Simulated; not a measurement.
# How the conductance of W/AlN/Mo changes with thickness, part 5 of 8

Aim: the conductance of W/AlN/Mo junctions as the barrier thickens. The lower electrode is W bcc(001), the upper one Mo bcc(001); the barrier is AlN zinc blende(001) (Al and Al faces). In the first transport cell, after relaxation, the nearest pair of electrode and barrier is W–Al at 2.82 Å, at a slant, at the lower face and Mo–Al at 2.78 Å, at a slant, at the upper one. All share a net of side 3.17 Å, which strains the lower electrode by +0.0 %, the upper one by +0.6 % and the barrier by +1.9 %, against typed lattice constants near PBE's. The first steps treat the bulk electrodes alone.

PBE DFT, plane waves, PAW files (the session's first sound run).

So far, transmission at the Fermi level (a spin, zone mean): step 5 (the open system: T(E)) 3.2e-4. Also channels of the lower lead: step 5 1.26.

### Step 6. Conductance on a fine mesh, atomic planes in the barrier 5, gap between the electrodes 9.03 Å

Level of this step: PBE DFT, plane waves, PAW files; ballistic transmission by layer matching between semi-infinite leads.

System of this step: W/AlN/Mo. The cell holds 27 atoms: 11 W, 3 Al, 2 N and 11 Mo. Its edges and angles: a = 3.170 Å, b = 3.170 Å, c = 54.427 Å, α = 90.0°, β = 90.0°, γ = 90.0°. Regions: left electrode, 11 atoms (11 W); barrier, 5 atoms (3 Al and 2 N); right electrode, 11 atoms (11 Mo). Vacuum lies along c.

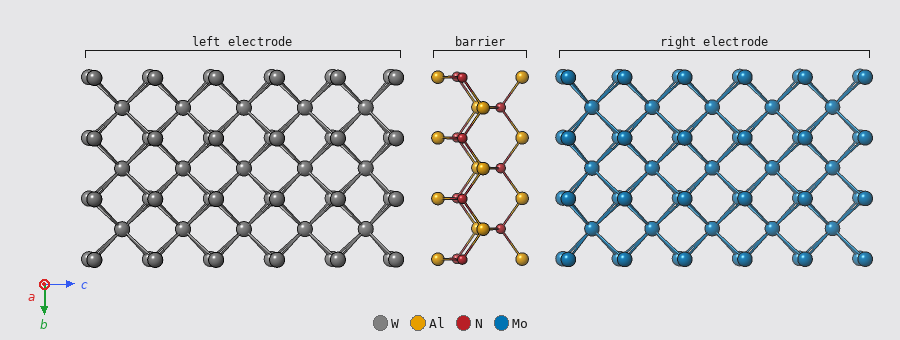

The cell of this step (tungsten grey, aluminium orange, nitrogen red, molybdenum blue). 1×3×1 cells are drawn. Some periodic images of atoms are drawn too.

The conductance needs T(E) within ten thermal energies of the Fermi level, on steps under 1.5 kT, and a finer mesh (26×26), since the current can rest on few wavevectors.

The input, input.yaml:

```yaml
crystal:
  lattice:
    - [3.17, 0.0, 0.0]
    - [0.0, 3.17, 0.0]
    - [0.0, 0.0, 54.4269496539]
  atoms:
    - { symbol: W, position: [0.0, 0.0, 0.1286127561] }
    - { symbol: W, position: [0.5, 0.5, 0.1579546772] }
    - { symbol: W, position: [0.0, 0.0, 0.1872965983] }
    - { symbol: W, position: [0.5, 0.5, 0.2166385194] }
    - { symbol: W, position: [0.0, 0.0, 0.2459804406] }
    - { symbol: W, position: [0.5, 0.5, 0.2753223617] }
    - { symbol: W, position: [0.0, 0.0, 0.3046642828] }
    - { symbol: W, position: [0.5, 0.5, 0.3340062039] }
    - { symbol: W, position: [0.0, 0.0, 0.3633481251] }
    - { symbol: W, position: [0.5, 0.5, 0.3926900462] }
    - { symbol: W, position: [0.0, 0.0, 0.4193985758] }
    - { symbol: Al, position: [0.5, 0.0, 0.4622435295] }
    - { symbol: "N", position: [0.0, 0.0, 0.4831988316] }
    - { symbol: Al, position: [0.0, 0.5, 0.503290054] }
    - { symbol: "N", position: [0.5, 0.5, 0.522689725] }
    - { symbol: Al, position: [0.5, 0.0, 0.5433720742] }
    - { symbol: Mo, position: [0.0, 0.0, 0.5853205322] }
    - { symbol: Mo, position: [0.5, 0.5, 0.6106522243] }
    - { symbol: Mo, position: [0.0, 0.0, 0.6396227821] }
    - { symbol: Mo, position: [0.5, 0.5, 0.6685933398] }
    - { symbol: Mo, position: [0.0, 0.0, 0.6975638975] }
    - { symbol: Mo, position: [0.5, 0.5, 0.7265344553] }
    - { symbol: Mo, position: [0.0, 0.0, 0.755505013] }
    - { symbol: Mo, position: [0.5, 0.5, 0.7844755707] }
    - { symbol: Mo, position: [0.0, 0.0, 0.8134461285] }
    - { symbol: Mo, position: [0.5, 0.5, 0.8424166862] }
    - { symbol: Mo, position: [0.0, 0.0, 0.8713872439] }
kpoints:
  mp_grid: { grid: [8, 8, 1] }
scf:
  occupations: { method: fermi_dirac, width: 0.1 }
  max_iter: 150
hamiltonian:
  xc: pbe
output:
  transmission:
    kmesh: [26, 26]
    e_range: [-0.26, 0.27]
    de: 0.0375
    leads: [[4, 5], [21, 22]]
```

Started as:

```sh
$ dft run input.yaml --threads 4 --pin off --max-ram 12288MiB --backend cpu --events-out ev --progress --plain --runs-dir out
```

Numbers of over 12 decimals in the logs are rounded to 6 here.

What it wrote:

```text
[...]
Crystal: 27 atoms, lattice volume = 546.931 Å³
Basis set: ecut = 420 eV, 10757 PW (Γ)
Bands: 197, of which v1, the nominal top of the filled ones, is band 164 counted from 1 (163 counted from 0)
Symmetry: 4 space group operations
[...]
k-points: 25 of 64
[...]
SCF iter   1: F=—  HF=-171127.003759 eV  |F-HF|=—  |Δ(HF+E_count)|=         —  Δρ=1.01e-2  dr2=4.76e1  ethr=1.77e-3  ⟨swp⟩=8.1  Hψ=22212  notcnv=0
[...]
SCF iter  10: F=-171126.739661 eV  HF=-171126.739661 eV  |F-HF|=3.30e-8  |Δ(HF+E_count)|=   1.34e-9  Δρ=1.13e-6  dr2=4.30e-8  ethr=3.06e-11  ⟨swp⟩=7.2  Hψ=13195  notcnv=0
SCF 1 converged in 10 iterations: F = -171126.739661 eV  dr2 = 4.30e-8
[...]
transmission: 961 of 9604 steps passed
transmission: 1921 of 9604 steps passed
[...]
transmission: 9604 of 9604 steps passed
SCF converged after 10 iterations
Free energy (F): -171126.739661 eV
[...]
Internal energy: -171126.159173 eV  (E = F + TS)
E sigma→0 (E₀):  -171126.449417 eV
Entropy (-TS):   -0.580488 eV (-21.500 meV/atom)
Fermi energy:    13.702082 eV
[...]
--- Band table (eV; the first three rows and the last of 25) ---
  k-point 0: bands = [... 160 lower, 13.2907, 13.3033, 13.3880, 13.4235, 13.4345, 13.4448, 13.5327, 13.5730, ... 29 higher]
  k-point 1: bands = [... 160 lower, 13.4432, 13.5035, 13.5706, 13.6039, 13.6753, 13.7766, 13.7839, 13.8904, ... 29 higher]
  k-point 2: bands = [... 160 lower, 13.4226, 13.4853, 13.5065, 13.6009, 14.0007, 14.0538, 14.0897, 14.0913, ... 29 higher]
  k-point 24: bands = [... 160 lower, 14.5069, 14.6764, 15.0064, 15.2243, 15.3112, 15.3539, 15.4007, 15.4933, ... 29 higher]
--- Transmission ---
  basis      : 89 plane waves across, 49 finite elements along
  points     : 196, standing for a mesh of 26 x 26
  filling    : by the input's occupations and mesh, since the crystals that have channels conduct as metals do. If one of these is a semiconductor, that mesh has misplaced its level
[...]
filled         : 29.8 meV under the level at which it is neutral
    channels       : 1.233728e0 a spin
    conductance    : 9.3577e14 S/m² at 300 K; may be off by some 0.0 % by where its bands' edges are placed, 5.5 % from the k-mesh, 1.8 % from the distance to neutral
    slowest decay  : 0.0332 /Å at (0.2692, 0.2692)
[...]
filled         : 34.1 meV under the level at which it is neutral
    channels       : 1.600592e0 a spin
[...]
slowest decay  : 0.0585 /Å at (0.4615, 0.1923)
  junction   : crystal 0 to crystal 1, 14.88 to 39.45 Å
    transmission   : 3.768985e-2 a spin
    conductance    : 2.8269e13 S/m² at 300 K (2.4391e13 on every other point, 2.8150e13 on every other energy)
    error estimate : 0.4 % from the energy spacing and 0.0 % from band edges of the leads and from resonances (wavevectors taken as independent; lower de), 29.1 % from the k-mesh, 125.0 % from the steps of its leads' Hamiltonians or their offsets (lay more layers), 0.4 % from the distance to neutral
    resistance     : 3.4437e-2 Ω µm² beyond half of each lead's own
```

Elapsed: 9.7 min, on 4 threads of Arm Neoverse V1, shared host; peak memory 3.4 GiB; 27 min of CPU time.

This step gave:

```yaml
free_energy: -171126.7397 eV
fermi_energy: 13.70 eV
transmission_at_the_fermi_level_a_spin_zone_mean: 0.03769
channels_of_the_lower_lead: 1.234
channels_of_the_upper_lead: 1.601
potential_step_in_the_lower_lead: 70.5 meV
ballistic_conductance_of_the_lower_lead: 9.36e14 S/m²
potential_step_in_the_upper_lead: 29.8 meV
ballistic_conductance_of_the_upper_lead: 1.24e15 S/m²
junction_conductance: 2.83e13 S/m²
error_estimates_by_source_in_the_log_s_order: 0.4, 0, 29.1, 125, 0.4 %
resistance_area_product_beyond_the_leads: 0.03444 Ω um²
```

One spin. Table of transmission, zone mean by energy, zero at the Fermi level:

```
energy (eV)  transmission, zone mean
     -0.260                   0.0335
     -0.223                   0.0372
     -0.185                   0.0429
     -0.147                   0.0381
     -0.110                   0.0378
     -0.072                   0.0403
     -0.035                   0.0335
      0.003                   0.0377
      0.040                   0.0357
      0.077                   0.0387
      0.115                   0.0354
      0.152                   0.0327
      0.190                   0.0361
      0.228                   0.0254
      0.265                   0.0216
```

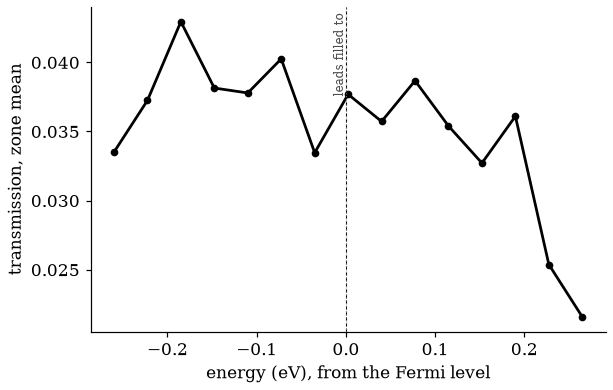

Transmission, zone mean, plotted against energy.

One spin. The open channels, zone mean by energy, zero at the Fermi level:

```
energy (eV)  lower lead  upper lead
     -0.260        1.11        1.51
     -0.223        1.13        1.57
     -0.185        1.13        1.61
     -0.147        1.13        1.59
     -0.110        1.12        1.58
     -0.072        1.18        1.59
     -0.035        1.17        1.61
      0.003        1.23        1.60
      0.040        1.22        1.61
      0.077        1.29        1.65
      0.115        1.31        1.70
      0.152        1.32        1.70
      0.190        1.39        1.80
      0.228        1.43        1.93
      0.265        1.51        1.91
```

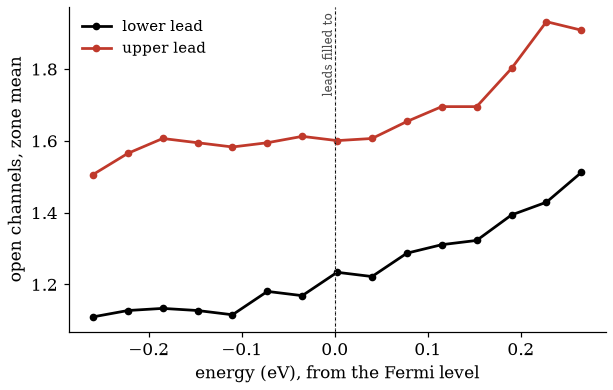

Open channels, zone mean, plotted against energy.

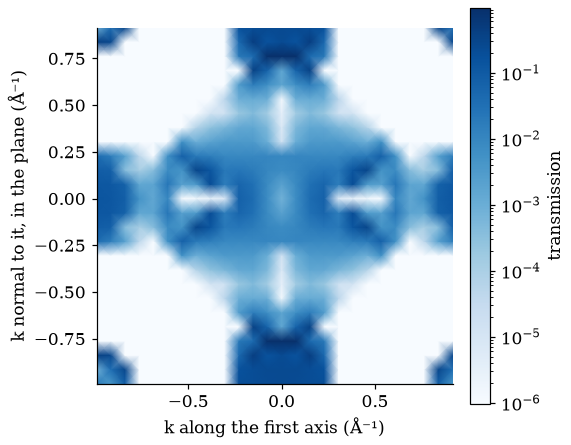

Transmission over k1 and k2. At 0.0025 eV from the Fermi level; zeros and values more than six decades under the largest are shown at that floor.

G = 2.8e13 S/m² (1/G = 0.0354 Ω µm²). The largest error estimate is 125 %, from the leads' potential steps. In the worse lead the potential repeats within 70 meV, which the program flags as too much for a lead, so G carries that doubt. By hand, Landauer's formula with T at one energy: G = (e²/h) ΣT / A = 3.874e-5 S × 0.0754 / 10.05 Å² = 2.9e13 S/m², with T summed over both spins. The printed value averages T over the Fermi window and is 0.97 times this.

### Step 7. Conductance, atomic planes in the barrier 7, gap between the electrodes 11.19 Å

System of this step: W/AlN/Mo. The cell holds 29 atoms: 11 W, 4 Al, 3 N and 11 Mo. Cell: a = 3.170 Å, b = 3.170 Å, c = 56.586 Å, α = 90.0°, β = 90.0°, γ = 90.0°. Regions: left electrode, 11 atoms (11 W); barrier, 7 atoms (4 Al and 3 N); right electrode, 11 atoms (11 Mo). Vacuum lies along c.

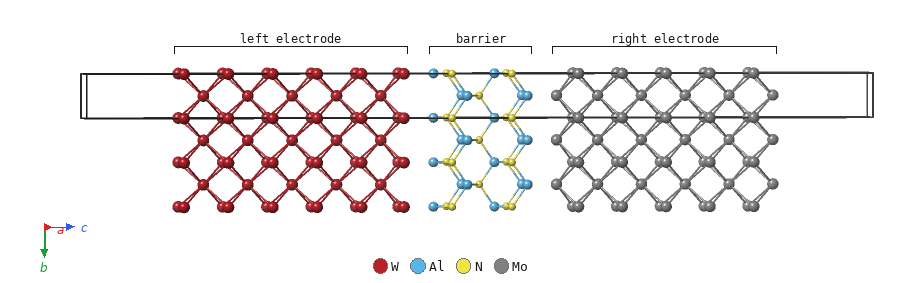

The cell of this step (tungsten red, aluminium blue, nitrogen yellow, molybdenum grey). 1×3×1 cells are drawn. Some periodic images of atoms are drawn too.

Barrier layers are added or taken out in the middle, and the relaxed faces stay.

The input, input.yaml:

```yaml
crystal:
  lattice:
    - [3.17, 0.0, 0.0]
    - [0.0, 3.17, 0.0]
    - [0.0, 0.0, 56.5858901121]
  atoms:
    - { symbol: W, position: [0.0, 0.0, 0.1237057504] }
    - { symbol: W, position: [0.5, 0.5, 0.1519281794] }
    - { symbol: W, position: [0.0, 0.0, 0.1801506083] }
    - { symbol: W, position: [0.5, 0.5, 0.2083730373] }
    - { symbol: W, position: [0.0, 0.0, 0.2365954663] }
    - { symbol: W, position: [0.5, 0.5, 0.2648178952] }
    - { symbol: W, position: [0.0, 0.0, 0.2930403242] }
    - { symbol: W, position: [0.5, 0.5, 0.3212627531] }
    - { symbol: W, position: [0.0, 0.0, 0.3494851821] }
    - { symbol: W, position: [0.5, 0.5, 0.377707611] }
    - { symbol: W, position: [0.0, 0.0, 0.4033971212] }
    - { symbol: Al, position: [0.5, 0.0, 0.444607397] }
    - { symbol: "N", position: [0.0, 0.0, 0.4647631844] }
    - { symbol: Al, position: [0.0, 0.5, 0.4840878596] }
    - { symbol: "N", position: [0.5, 0.5, 0.5028315892] }
    - { symbol: Al, position: [0.5, 0.0, 0.5221668388] }
    - { symbol: "N", position: [0.0, 0.0, 0.5409007041] }
    - { symbol: Al, position: [0.0, 0.5, 0.5607939527] }
    - { symbol: Mo, position: [0.5, 0.5, 0.6011419371] }
    - { symbol: Mo, position: [0.0, 0.0, 0.6255071407] }
    - { symbol: Mo, position: [0.5, 0.5, 0.653372375] }
    - { symbol: Mo, position: [0.0, 0.0, 0.6812376093] }
    - { symbol: Mo, position: [0.5, 0.5, 0.7091028437] }
    - { symbol: Mo, position: [0.0, 0.0, 0.736968078] }
    - { symbol: Mo, position: [0.5, 0.5, 0.7648333123] }
    - { symbol: Mo, position: [0.0, 0.0, 0.7926985466] }
    - { symbol: Mo, position: [0.5, 0.5, 0.8205637809] }
    - { symbol: Mo, position: [0.0, 0.0, 0.8484290153] }
    - { symbol: Mo, position: [0.5, 0.5, 0.8762942496] }
kpoints:
  mp_grid: { grid: [8, 8, 1] }
scf:
  occupations: { method: fermi_dirac, width: 0.1 }
  max_iter: 150
hamiltonian:
  xc: pbe
output:
  transmission:
    kmesh: [26, 26]
    e_range: [-0.26, 0.27]
    de: 0.0375
    leads: [[4, 5], [23, 24]]
```

What it wrote:

```text
[...]
Crystal: 29 atoms, lattice volume = 568.626 Å³
Basis set: ecut = 420 eV, 11173 PW (Γ)
Bands: 201, of which v1, the nominal top of the filled ones, is band 168 counted from 1 (167 counted from 0)
Symmetry: 4 space group operations
[...]
k-points: 25 of 64
[...]
SCF iter   1: F=—  HF=-172051.161876 eV  |F-HF|=—  |Δ(HF+E_count)|=         —  Δρ=9.77e-3  dr2=3.93e1  ethr=1.77e-3  ⟨swp⟩=8.2  Hψ=22959  notcnv=0
[...]
SCF iter  10: F=-172050.917601 eV  HF=-172050.917601 eV  |F-HF|=3.39e-8  |Δ(HF+E_count)|=   3.00e-9  Δρ=1.17e-6  dr2=4.41e-8  ethr=2.99e-11  ⟨swp⟩=7.5  Hψ=13535  notcnv=0
SCF 1 converged in 10 iterations: F = -172050.917601 eV  dr2 = 4.41e-8
[...]
transmission: 1039 of 10388 steps passed
transmission: 2078 of 10388 steps passed
[...]
transmission: 10388 of 10388 steps passed
SCF converged after 10 iterations
Free energy (F): -172050.917601 eV
[...]
Internal energy: -172050.334346 eV  (E = F + TS)
E sigma→0 (E₀):  -172050.625973 eV
Entropy (-TS):   -0.583255 eV (-20.112 meV/atom)
Fermi energy:    13.509888 eV
[...]
--- Band table (eV; the first three rows and the last of 25) ---
  k-point 0: bands = [... 164 lower, 13.0983, 13.1083, 13.1954, 13.2310, 13.2423, 13.2522, 13.3399, 13.3803, ... 29 higher]
  k-point 1: bands = [... 164 lower, 13.2503, 13.3110, 13.3786, 13.4115, 13.4826, 13.5845, 13.5914, 13.6994, ... 29 higher]
  k-point 2: bands = [... 164 lower, 13.2200, 13.3008, 13.3140, 13.4083, 13.8077, 13.8613, 13.8977, 13.8984, ... 29 higher]
  k-point 24: bands = [... 164 lower, 14.3152, 14.3662, 14.8136, 15.0320, 15.1165, 15.1499, 15.2082, 15.2908, ... 29 higher]
--- Transmission ---
  basis      : 89 plane waves across, 53 finite elements along
  points     : 196, standing for a mesh of 26 x 26
[...]
filled         : 29.6 meV under the level at which it is neutral
    channels       : 1.233728e0 a spin
[...]
slowest decay  : 0.0332 /Å at (0.2692, 0.2692)
[...]
filled         : 34.2 meV under the level at which it is neutral
    channels       : 1.600592e0 a spin
[...]
slowest decay  : 0.0584 /Å at (0.4615, 0.1923)
  junction   : crystal 0 to crystal 1, 14.88 to 41.61 Å
    transmission   : 1.193098e-2 a spin
[...]
resistance     : 1.1129e-1 Ω µm² beyond half of each lead's own
```

Run time: 12 min. Hardware: 4 threads; peak memory 3.6 GiB; 30 min of CPU time.

Numbers from this step:

```
free energy                                         : -172050.9176 eV
Fermi energy                                        : 13.51 eV
transmission at the Fermi level (a spin, zone mean) : 0.01193
potential step in the lower lead                    : 70.7 meV
potential step in the upper lead                    : 29.7 meV
junction conductance                                : 8.91e12 S/m²
error estimates by source, in the log's order       : 3.1, 0, 69.7, 124, 7.7 %
resistance-area product beyond the leads            : 0.1113 Ω um²
```

One spin. The transmission, zone mean by energy, zero at the Fermi level:

```
energy (eV)  transmission, zone mean
     -0.260                  0.00671
     -0.223                   0.0107
     -0.185                  0.00997
     -0.147                   0.0144
     -0.110                   0.0144
     -0.072                   0.0148
     -0.035                   0.0100
      0.003                   0.0119
      0.040                   0.0105
      0.077                  0.00762
      0.115                  0.00669
      0.152                  0.00434
      0.190                  0.00730
      0.228                  0.00371
      0.265                  0.00253
```

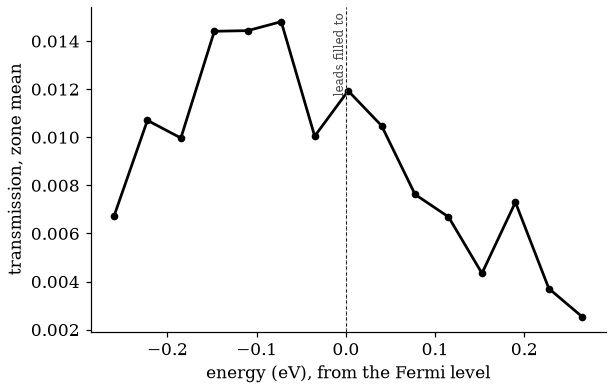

Transmission, zone mean against energy.

One spin. Table of open channels, zone mean by energy, zero at the Fermi level:

```
energy (eV)  lower lead  upper lead
     -0.260        1.11        1.51
     -0.223        1.13        1.57
     -0.185        1.13        1.61
     -0.147        1.13        1.59
     -0.110        1.12        1.58
     -0.072        1.18        1.59
     -0.035        1.17        1.61
      0.003        1.23        1.60
      0.040        1.22        1.61
      0.077        1.29        1.65
      0.115        1.31        1.70
      0.152        1.32        1.70
      0.190        1.39        1.80
      0.228        1.44        1.93
      0.265        1.51        1.91
```

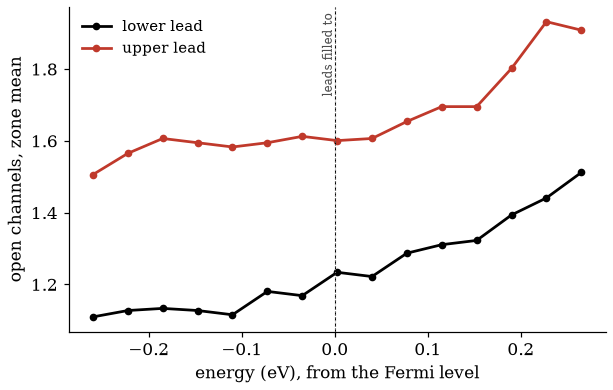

Open channels, zone mean against energy.

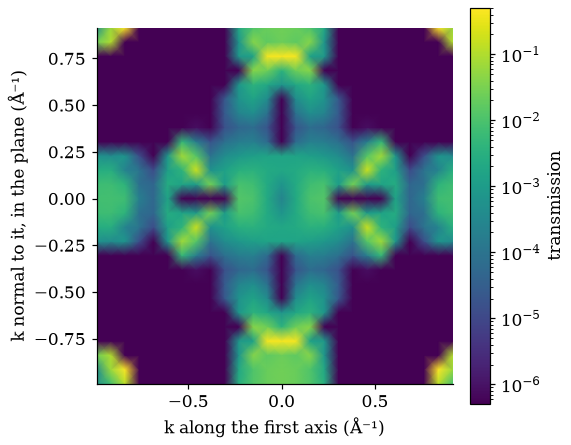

Transmission over k1 and k2. At 0.0025 eV from the Fermi level; zeros and values more than six decades under the largest are shown at that floor.

G = 8.9e12 S/m² (1/G = 0.112 Ω µm²), 0.32 times the step before of this kind. The largest error estimate is 124 %, from the leads' potential steps. In the worse lead the potential repeats within 71 meV, which the program flags as too much for a lead, so G carries that doubt.

(Continued in part 6 of 8.)

[Logs are printed without paths, hosts, clocks, repeated set-up lines and the standing remarks that a program may print on its own settings, such as how far it seeks lower states.]

[Hosts, paths, dates, database ids (printed as entryN), source tags and the programs' standing remarks are cut or masked in the printed files.]
